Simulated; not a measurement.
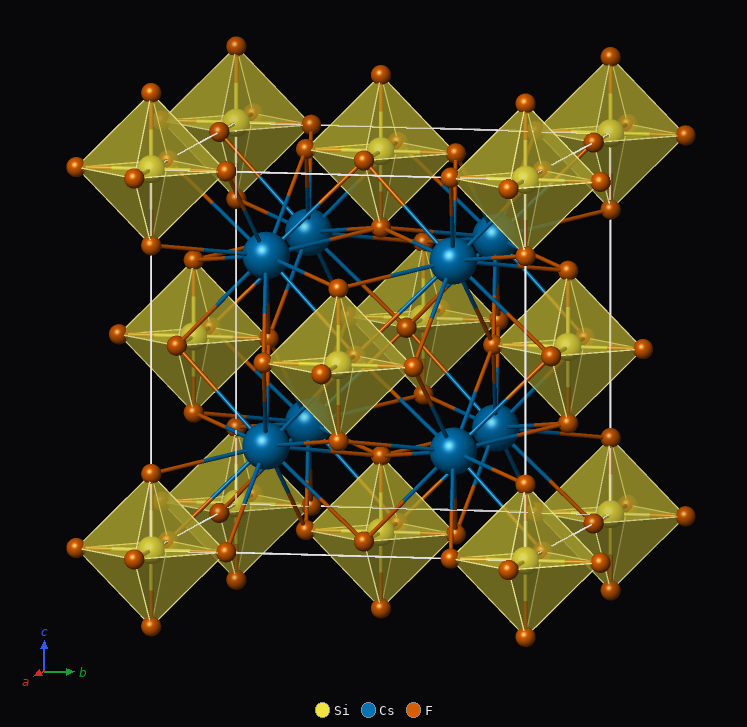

Drawn in the polyhedral manner and seen slightly off an axis. The box is the conventional unit cell; atoms on or close to its faces, edges and corners are drawn wherever they repeat. A few atoms beyond the faces are included. Cell: a = 8.99 Å, b = 8.99 Å, c = 8.99 Å, α = 90.00°, β = 90.00°, γ = 90.00°.

Shown is a generated cell, made by putting these elements into a known structure type (the compound may or may not exist in this form), as it stood before any relaxation. The program was used for an electronic-structure calculation on it.

### What can be read from this drawing?

Chemical formula Cs₂SiF₆. Its lattice is face-centred cubic, its space group Fm-3m (No. 225). One cell contains 8 Cs, 4 Si, 24 F, 36 atoms in all. The polyhedra are SiF6 octahedra; they share no atoms with one another. About every Si there are six F in an octahedral arrangement at about 1.8 Å. Around each Cs lie twelve F at about 3.2 Å. The neighbours of F are four Cs and one Si in a distorted square pyramidal arrangement (about 3.2 Å to Cs, 1.8 Å to Si). With all bonds counted the structure is a three-dimensional framework. Leaving out the bonds to Cs, what remains is separate SiF6 groups.

Run with an electronic-structure code, DFT, PAW plane waves, PBE and these settings: plane waves up to 420 eV, k-points about 0.24 Å⁻¹ apart, Fermi-Dirac smearing of 0.1 eV, no spin polarisation.

### Classify it as metallic or gapped, with the value.

An insulator at this level, with a gap of 6.81 eV on the k-mesh.

### List the Bader charges.

Cs +0.93 e; Si +3.26 e; F -0.85 e.

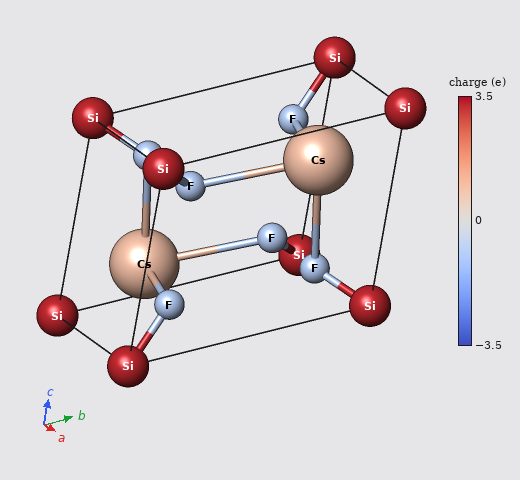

The atoms coloured by those charges. The run's cell of 9 atoms is drawn, so axes and origin can differ from the first picture.

### Do the forces and the stress vanish for this geometry?

No. The largest force is 1.61 eV/Å, on F. The pressure is -4.1 GPa, so the cell would contract.

Run time: the run behind this (9 atoms in its input) needed 55 s of wall time on one thread (processor not recorded). The program was a development build.
